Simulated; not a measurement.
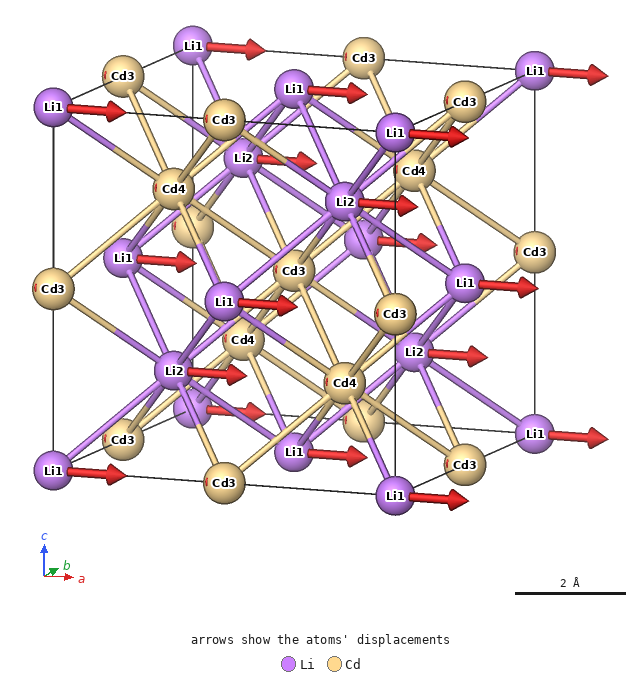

One vibrational mode of a crystal of LiCd (a generated structure) at the zone centre. Displacements are drawn as red arrows; their common scale and sign are arbitrary. The picture is a ball-and-stick view of the conventional cell (4 times the calculation's cell), seen slightly off an axis. Lengths and directions refer to the drawn axes.

Level of theory: DFT PBE, scalar-relativistic, plane waves, PAW. (plane-wave cutoff 420 eV; k-point mesh 12 × 12 × 12; occupations fermi dirac; smearing width 0.15 eV; no spin polarisation)

The frequencies depend somewhat on the k-mesh and the smearing.

Q: What mode is this, and where does it lie in the spectrum?

A: This is the T₁u mode (triply degenerate; one member of the set is drawn) at 209 cm⁻¹, optical level 2 of 3, counted from below, infrared-active by symmetry. The Li sublattice moves against the Cd sublattice, along a; the kinetic energy is shared as Li 94 %, Cd 6 %. The crystal is a metal, so free carriers screen the infrared response.

The PBE phonon run behind this took 12 min on one thread of Intel Xeon at 2.7 GHz, with a peak memory of 1.8 GiB. The command was `dft run input.yaml --threads 1 --pin off --max-ram 2560MiB --backend cpu --events-out ev --progress --plain --runs-dir out`. The host was shared, and the program was a development build.
